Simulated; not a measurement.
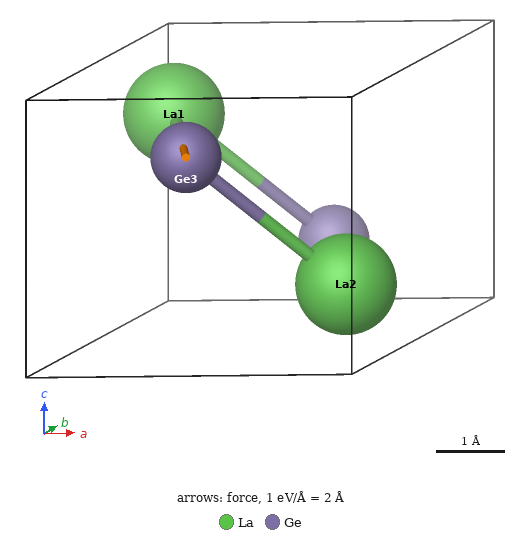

Starting geometry of a crystal of LaGe (a generated structure, set up in Cmcm) with the computed forces as orange arrows. Style: ball-and-stick. Shown: the cell of the calculation, slightly off an axis.

The start is a swapped structure.

Computed with an electronic-structure code, DFT, PAW plane waves, PBE.

Input file:
```yaml
crystal:
  lattice:
    - [4.865162, 0.0, 0.0]
    - [2.432581, -5.74753, 0.0]
    - [0.0, 0.0, -4.218565]
  atoms:
    - { symbol: La, position: [0.138, 0.724, 0.75] }
    - { symbol: La, position: [0.862, 0.276, 0.25] }
    - { symbol: Ge, position: [0.43, 0.14, 0.75] }
    - { symbol: Ge, position: [0.57, 0.86, 0.25] }
  symmetry: { tolerance: 0.0003 }
kpoints:
  mp_grid: { grid: [6, 6, 7], shift: [0, 0, 0] }
magnetization:
  spin_polarized: false
scf:
  occupations: { method: fermi_dirac, width: 0.0321 }
  lower_state_search: "off"
hamiltonian:
  pseudopotentials: { kind: paw }
  xc: pbe
basis:
  ecutwfc: 420
  fft_grid_basis: typed
relax:
  max_steps: 60
  cell: { p_target: 0.0 }
  f_tol: 0.03
output:
  forces: true
  stress: true
  eigenvalues: true
  bader: true
  populations: true
  elf: true
  write_potential: true
  volumetric_format: npy
  dos:
    e_range: [-12, 8]
    de: 0.05
    projected: { site_lists: { Ge: [Ge], La: [La] } }
  write_density: true
checkpoint:
  read: saved_state
```

Command:
```bash
dft run input.yaml --threads 2 --pin off --max-ram 3584MiB --backend cpu --events-out ev --progress --plain --runs-dir out
```

Q: What follows when this structure is relaxed?

A: It isn't relaxed: the largest force vector, on Ge atoms, is 0.64 eV/Å. The atoms end up moving mostly along the starting forces (cosine between the two patterns 1.00). Over 3 accepted moves (4 points after the start) the energy falls by 54.8 meV per atom. Largest force component: 0.64 eV/Å at the start, 0.0046 eV/Å at the end. Pressure: −4.25 GPa at the start and 0.00 GPa at the end. The SCF was repeated once at an unchanged geometry on a basis and grid sized afresh for the cell, which shifted the energy by 0.2 meV per atom at most. The largest moves relative to the cell, 0.089 Å, are those of Ge3 and Ge4. Ge4 goes along [1 −2 0]. By element the largest moves are Ge 0.089 Å, La 0.001 Å. The volume changes by −7.7 %, with a 4.865 → 4.628 Å (−4.9 %), b 6.241 → 6.123 Å (−1.9 %), c 4.219 → 4.150 Å (−1.6 %), γ 67.1° → 67.8°. Among the contacts that change: La1–Ge3 3.357 → 3.222 Å, La1–Ge4 3.313 → 3.181 Å, Ge3–Ge4 2.653 → 2.725 Å, La1–Ge3 (another image) 3.411 → 3.367 Å. The space group stays Cmcm (No. 63). The run took 58 s on 2 threads of Arm Neoverse V1, with other jobs on the host, peak memory 0.52 GiB.
